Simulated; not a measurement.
System: BeH₂, space group Ama2 (No. 40) (cell built by us, not taken from a database).

Input of the run:
```
crystal:
  lattice:
    - [2.0243144417, -3.6061639006, 0.0001985118]
    - [2.0243144417, 3.6061639006, 0.0001985118]
    - [-0.0028203973, 0.0, 13.7376365459]
  atoms:
    - { symbol: Be, position: [0.31477662, 0.6879419192, 0.1558055555] }
    - { symbol: Be, position: [0.6879419192, 0.31477662, 0.6558055555] }
    - { symbol: Be, position: [0.9903029328, 0.0151548869, 0.4068055021] }
    - { symbol: Be, position: [0.0151548869, 0.9903029328, 0.9068055021] }
    - { symbol: Be, position: [0.3149081282, 0.6879443085, 0.3441040774] }
    - { symbol: Be, position: [0.6879443085, 0.3149081282, 0.8441040774] }
    - { symbol: Be, position: [0.015157848, 0.9901858161, 0.5931009848] }
    - { symbol: Be, position: [0.9901858161, 0.015157848, 0.0931009848] }
    - { symbol: H, position: [0.1475106289, 0.5539741638, 0.2499573938] }
    - { symbol: H, position: [0.3240041489, 0.0245348592, 0.1258568845] }
    - { symbol: H, position: [0.6978317341, 0.7789493619, 0.1600414112] }
    - { symbol: H, position: [0.0812389283, 0.3990803095, 0.0871915715] }
    - { symbol: H, position: [0.5539741638, 0.1475106289, 0.7499573938] }
    - { symbol: H, position: [0.7789493619, 0.6978317341, 0.6600414112] }
    - { symbol: H, position: [0.3990803095, 0.0812389283, 0.5871915715] }
    - { symbol: H, position: [0.0245348592, 0.3240041489, 0.6258568845] }
    - { symbol: H, position: [0.0815007778, 0.3991182134, 0.4127215754] }
    - { symbol: H, position: [0.697989407, 0.7790265297, 0.3398249039] }
    - { symbol: H, position: [0.3241468528, 0.024489743, 0.3741046361] }
    - { symbol: H, position: [0.8486497737, 0.8486726028, 0.499945232] }
    - { symbol: H, position: [0.024489743, 0.3241468528, 0.8741046361] }
    - { symbol: H, position: [0.3991182134, 0.0815007778, 0.9127215754] }
    - { symbol: H, position: [0.7790265297, 0.697989407, 0.8398249039] }
    - { symbol: H, position: [0.8486726028, 0.8486497737, 0.999945232] }
basis:
  ecutwfc: 420
kpoints:
  mp_grid: { grid: [6, 6, 2] }
hamiltonian:
  xc: pbe
scf:
  occupations: { method: fixed }
output:
  forces: true
  stress: true
  eigenvalues: true
  polarization: {}
elastic:
  mode: relaxed_ion
  stencil: two_point
```

Command:
```bash
dft run input.yaml --threads 1 --pin off --max-ram 2560MiB --backend cpu --events-out ev --progress --plain --runs-dir out
```

Method: proper piezoelectric stress tensor of an insulator from Berry phases at small strains, Voigt columns xx yy zz yz xz xy, Cartesian axes of the cell vectors; plane waves with PAW datasets, Γ-centred k mesh. Level: PBE, no spin polarisation.

- wave cutoff: 420 eV
- k mesh: 6×6×2
- occupations: fixed
- pressure: 0 GPa
- ions: relaxed
- strain amplitude: 0.002

Predict the piezoelectric tensor e in Voigt notation.

The largest component is e26 = 0.048 C/m². Four components exceed 1 % of the largest: e11 = −0.019, e12 = 0.020, e13 = 0.009, e26 = 0.048 C/m².

|  | xx | yy | zz | yz | xz | xy |
| --- | --- | --- | --- | --- | --- | --- |
| x | −0.019 | 0.020 | 0.009 | 0.000 | 0.000 | 0.000 |
| y | 0.000 | 0.000 | 0.000 | 0.000 | 0.000 | 0.048 |
| z | 0.000 | 0.000 | 0.000 | 0.000 | 0.000 | 0.000 |

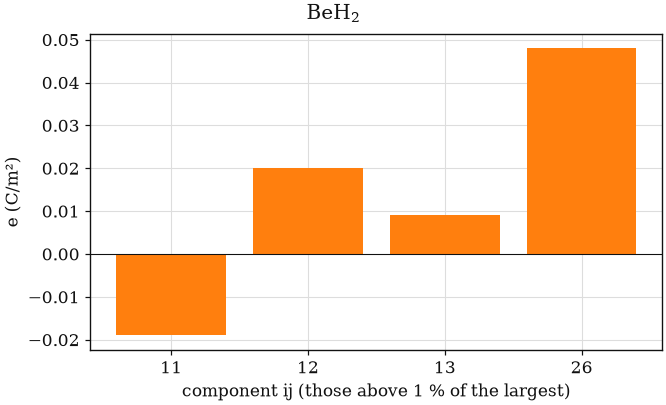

Limits of the calculation: piezoelectric entries unresolved; small components unresolved by the mesh.

Time and hardware: the PBE elastic-constant run behind this (24 atoms in its input) needed 16 min of wall time on one thread of AMD EPYC 7R43 (Zen 3), with a peak memory of 0.61 GiB. The host was shared with other jobs. The program was a development build.
